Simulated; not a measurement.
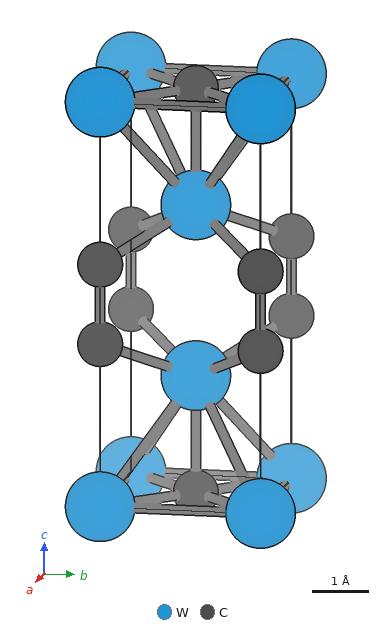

Ball-and-stick drawing of the structure, looking slightly off an axis. The frame is the conventional unit cell; atoms at its boundary are shown with their periodic copies. Cell: a = 2.95 Å, b = 2.95 Å, c = 7.48 Å, α = 90.00°, β = 90.00°, γ = 90.00°.

The cell started as a random cell made by a generator, so it need not be a real form of the compound. Earlier steps of the study may have refined or changed the cell and positions. It was run through an electronic-structure code as a DFT input.

**Caption:**

Chemical formula WC. It is primitive tetragonal, space group P4/mmm (No. 123). In the cell are 3 W, 3 C, which makes 3 formula units. The coordination, counted out to bonding distance, is W 13 to 16 (mean 14.0) and C 5 to 6 (mean 5.3). Some metal-metal contacts may not be counted.

Level of theory and settings: unnamed code, DFT PBE, scalar-relativistic, plane waves, PAW, E_cut = 420 eV, k-points on a 12×12×6 grid, Gaussian smearing of 0.1 eV, no spin polarisation.

**How large a gap does the method give, if there is one?**

No gap: in this calculation bands cross the Fermi level.

**What net charge does each kind of atom have (Bader)?**

W +1.19 e; C -1.68 to -0.95 e.

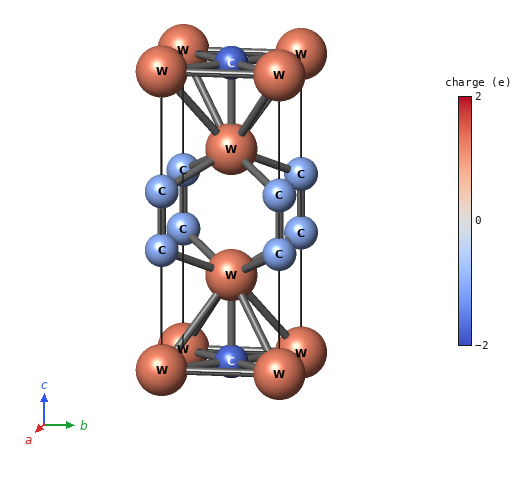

The atoms coloured by those charges. The run's cell of 6 atoms is drawn.

**Is this an equilibrium geometry for the method given?**

Yes. All forces vanish to within 0.01 eV/Å. The pressure is 0.0 GPa, close to zero.

The PBE single point behind this (6 atoms in its input) took 79 s on one thread of Intel Xeon Platinum 8488C (Sapphire Rapids), with a peak memory of 0.63 GiB. Command: `dft run input.yaml --threads 1 --pin off --max-ram 2560MiB --backend cpu --events-out ev --progress --plain --runs-dir out`. The host was shared with other jobs. The program was a development build.
